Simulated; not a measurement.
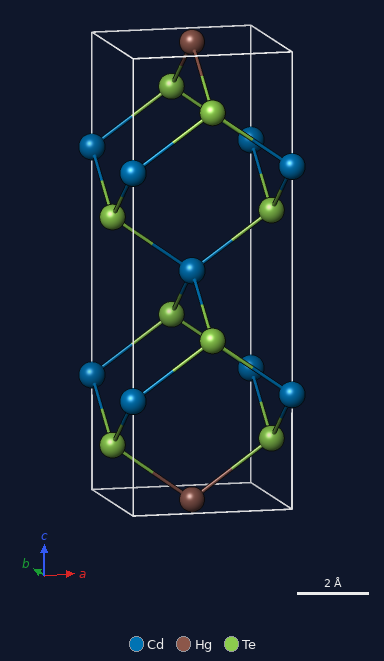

Phonons of a crystal of Cd₃HgTe₄ (a generated structure), at the zone centre. The picture is a ball-and-stick view of the cell of the calculation, seen slightly off an axis.

Level of theory: DFT PBE, scalar-relativistic, plane waves, PAW. Settings: plane-wave cutoff 420 eV; k-point mesh 8 × 8 × 4; occupations gaussian; smearing width 0.01 eV; no spin polarisation.

Frequencies are those without the non-analytic (LO–TO) term.

Question: Give the spectrum at this point.

Answer: The calculation's cell holds 8 atoms, so there are 21 optical modes, in 14 levels. The optical modes span 7E + 4B₂ + 3A₁. No level is unstable.

| level | symmetry | frequency (cm⁻¹) | activity |
| --- | --- | --- | --- |
| 1 | E | 24 | infrared- and Raman-active |
| 2 | E | 33 | infrared- and Raman-active |
| 3 | E | 34 | infrared- and Raman-active |
| 4 | B₂ | 62 | infrared- and Raman-active |
| 5 | A₁ | 69 | Raman-active |
| 6 | B₂ | 105 | infrared- and Raman-active |
| 7 | E | 110 | infrared- and Raman-active |
| 8 | A₁ | 119 | Raman-active |
| 9 | B₂ | 126 | infrared- and Raman-active |
| 10 | E | 130 | infrared- and Raman-active |
| 11 | E | 132 | infrared- and Raman-active |
| 12 | E | 135 | infrared- and Raman-active |
| 13 | B₂ | 140 | infrared- and Raman-active |
| 14 | A₁ | 146 | Raman-active |

The displacement patterns (one member of each degenerate set), 6 of the levels:

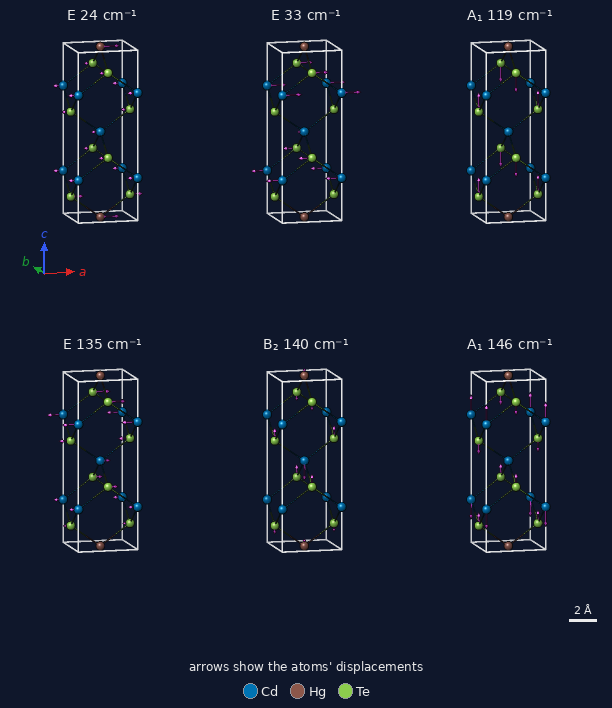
